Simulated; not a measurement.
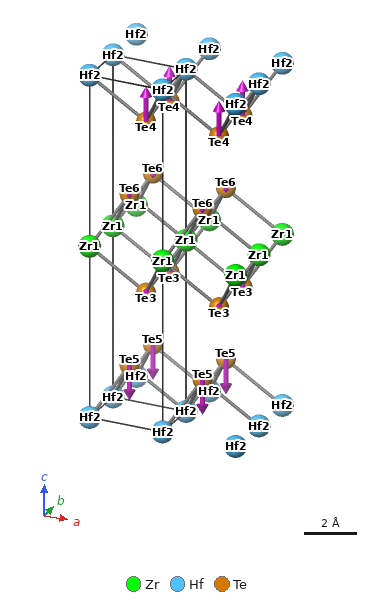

This is a relaxation of a crystal of HfZrTe₄ (a generated structure, set up in P-3m1) (coarse preliminary run). The starting structure is drawn; purple arrows show the displacements (the part carried along by the change of the cell is left out), 50 times their true length.

A ball-and-stick model of the cell of the calculation, repeated 2 × 2 × 1 with one cell outlined, seen slightly off an axis.

Theory: DFT PBE, scalar-relativistic, plane waves, PAW.

The input:
```yaml
crystal:
  lattice:
    - [3.87156996, 0.0, 0.0]
    - [-1.93578498, 3.35287794, 0.0]
    - [0.0, 0.0, 13.46761987]
  atoms:
    - { symbol: Zr, position: [0.0, 0.0, 0.5] }
    - { symbol: Hf, position: [0.0, 0.0, 0.0] }
    - { symbol: Te, position: [0.66666667, 0.33333333, 0.37340593] }
    - { symbol: Te, position: [0.66666667, 0.33333333, 0.87340593] }
    - { symbol: Te, position: [0.33333333, 0.66666667, 0.12659407] }
    - { symbol: Te, position: [0.33333333, 0.66666667, 0.62659407] }
basis:
  ecutwfc: 420
kpoints:
  mp_grid: { grid: [6, 6, 2] }
hamiltonian:
  xc: pbe
scf:
  occupations: { method: gaussian, width: 0.1 }
  lower_state_search: "off"
output:
  forces: true
  stress: true
  eigenvalues: true
relax:
  adjacent_minimum: "off"
  f_tol: 0.04
  max_steps: 70
  cell: { stress_tol: 0.4 }
```

Run as
```bash
dft run input.yaml --threads 1 --pin off --max-ram 2560MiB --backend cpu --events-out ev --progress --plain --runs-dir out
```

Atoms of which element are displaced furthest, and by how much?

Answer. Tellurium: up to 0.028 Å, against 0.000 Å for zirconium.

What did the optimiser do to the structure, and how much energy did it gain?

Answer. After 3 accepted moves (5 points after the start) the energy has fallen by 0.390 eV per cell of the calculation. The largest force component goes from 1.3 to 0.032 eV/Å. The pressure goes from 7.05 to −0.04 GPa. The line search rejected the trial step at point 1 of the run, counted from 0. The SCF was repeated once at an unchanged geometry on a basis and grid sized afresh for the cell, which shifted the energy by 3.2 meV per cell of the calculation at most. The largest moves relative to the cell, 0.028 Å, are those of Te4 and Te5. Te5 goes along −c. Zr and Hf stay in place. Cell: a = b 3.872 → 3.965 Å (+2.4 %), c 13.468 → 14.300 Å (+6.2 %). Volume +11.4 %. Some distances before and after: Zr1–Te3 2.811 → 2.916 Å, Hf2–Te4 2.811 → 2.901 Å. The space group stays P-3m1 (No. 164). The run took 57 s on 1 thread of Intel(R) Xeon(R) Platinum 8375C CPU @ 2.90GHz (Ice Lake) (shared host), peak memory 0.6 GiB.
